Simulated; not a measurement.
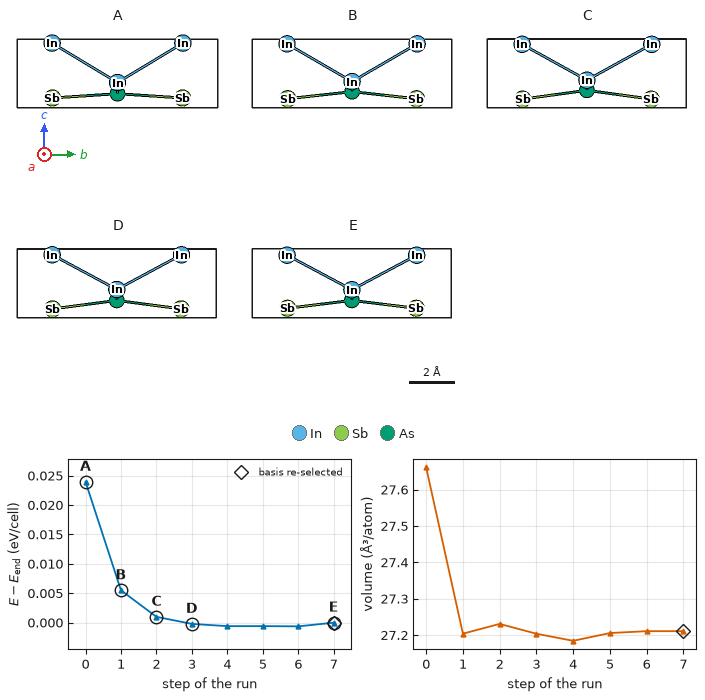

Frames of a relaxation of solid In$_{3}$Sb$_{2}$As (a generated structure, set up in Pmm2), marked on the history of the run. The picture is a ball-and-stick view of the cell of the calculation, seen along the a axis.

All numbers below come from an electronic-structure code, DFT PBE, scalar-relativistic, plane waves, PAW.

Input
```yaml
crystal:
  lattice:
    - [6.1035706062, 0.0, 0.0]
    - [0.0, 8.9259555518, 0.0]
    - [0.0, 0.0, 3.0463787375]
  atoms:
    - { symbol: In, position: [0.0, 0.8267344311, 0.9460566148] }
    - { symbol: In, position: [0.0, 0.5, 0.3686428605] }
    - { symbol: In, position: [0.0, 0.1732655689, 0.9460566148] }
    - { symbol: Sb, position: [0.5, 0.8251409743, 0.1420899373] }
    - { symbol: Sb, position: [0.5, 0.1748590257, 0.1420899373] }
    - { symbol: As, position: [0.5, 0.5, 0.2050640353] }
basis:
  ecutwfc: 420
kpoints:
  mp_grid: { grid: [6, 4, 12] }
hamiltonian:
  xc: pbe
scf:
  occupations: { method: gaussian, width: 0.1 }
output:
  forces: true
  stress: true
  eigenvalues: true
  write_density: true
  write_potential: true
  elf: true
  volumetric_format: npy
relax:
  adjacent_minimum: "off"
  f_tol: 0.01
  max_steps: 80
  cell: { stress_tol: 0.05 }
```

Command:
```bash
dft run input.yaml --threads 1 --pin off --max-ram 2560MiB --backend cpu --events-out ev --progress --plain --runs-dir out
```

### What happens along the run?

The largest move relative to the cell is that of As6, 0.14 Å along +c. By element the largest moves are As 0.14 Å, In 0.12 Å, Sb 0.02 Å. The drawn cell changes as follows: a 6.104 → 6.002 Å (−1.7 %), b 8.926 → 8.871 Å (−0.6 %), c 3.046 → 3.066 Å (+0.7 %); the volume changes by −1.6 %. Among the contacts that change: In1–In2 3.406 → 3.273 Å, In1–In2 (another image) 3.188 → 3.268 Å, In2–As6 3.092 → 3.038 Å, In1–Sb4 3.110 → 3.082 Å. Among the angles between lasting bonds that change: Sb4–As6–Sb5 172.4° → 166.1°, In3–Sb5–In3 157.8° → 153.7°, Sb4–Sb5–As6 176.2° → 173.0°. The space group stays Pmm2 (No. 25). The energy falls by 24.0 meV per cell of the calculation in 6 accepted moves (7 points after the start). Largest force component: 0.073 eV/Å at the start, 0.0029 eV/Å at the end. The pressure goes from −0.52 to 0.00 GPa. The SCF was repeated once at an unchanged geometry on a basis and grid sized afresh for the cell, which shifted the energy by 0.6 meV per cell of the calculation at most. Energy changes below include the shifts from bases selected anew. From step 0 to 1: As6 moves most (0.09 Å), volume −1.7 %, energy −18.5 meV per cell of the calculation. From step 1 to 2: In and As atoms move most (0.06 Å), energy −4.5 meV per cell of the calculation. From step 2 to 3: In2 moves most (0.03 Å), energy −1.2 meV per cell of the calculation. From step 3 to 7: Sb atoms move most (0.03 Å), energy +0.2 meV per cell of the calculation.

The PBE cell relaxation behind this (6 atoms in its input) took 16 min of wall time on one thread of Arm Neoverse V1, with a peak memory of 0.77 GiB. The host was shared, so the time is rough. The program was a development build.
